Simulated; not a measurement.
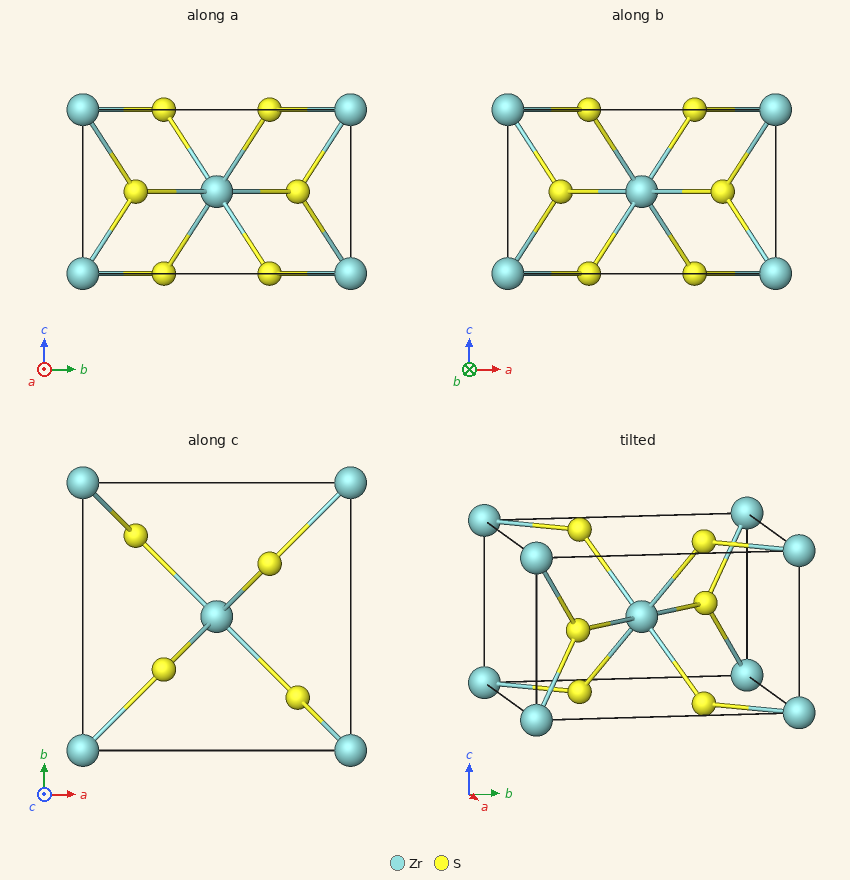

We look at a ball-and-stick model of the crystal along the a axis, along the b axis, along the c axis and slightly off an axis. Atoms at the boundary of the conventional unit cell (the box) are drawn once for each face, edge or corner they touch.

Lattice parameters: a = 6.112 Å, b = 6.112 Å, c = 3.742 Å, α = 90.00°, β = 90.00°, γ = 90.00°.

Question: Record the structure as a table of Wyckoff sites, with free fractional coordinates to two decimals.

Answer: Space group P4_2/mnm (No. 136).
```
atom  site     x     y     z
  Zr    2a  0.00  0.00  0.00
   S    4f  0.30  0.30  0.00
```

Provenance: a structure type filled with these elements by a generator (whether the compound takes this form wasn't checked). Earlier steps of the study may have refined or changed the cell and positions. A calculation with the program used it as input.

Run time: the r2SCAN single point behind this (6 atoms in its input) took 6.7 s on 2 threads of AMD EPYC 7R13 (Zen 3), with a peak memory of 0.91 GiB. The host was shared, so the time is rough. The program was a development build.
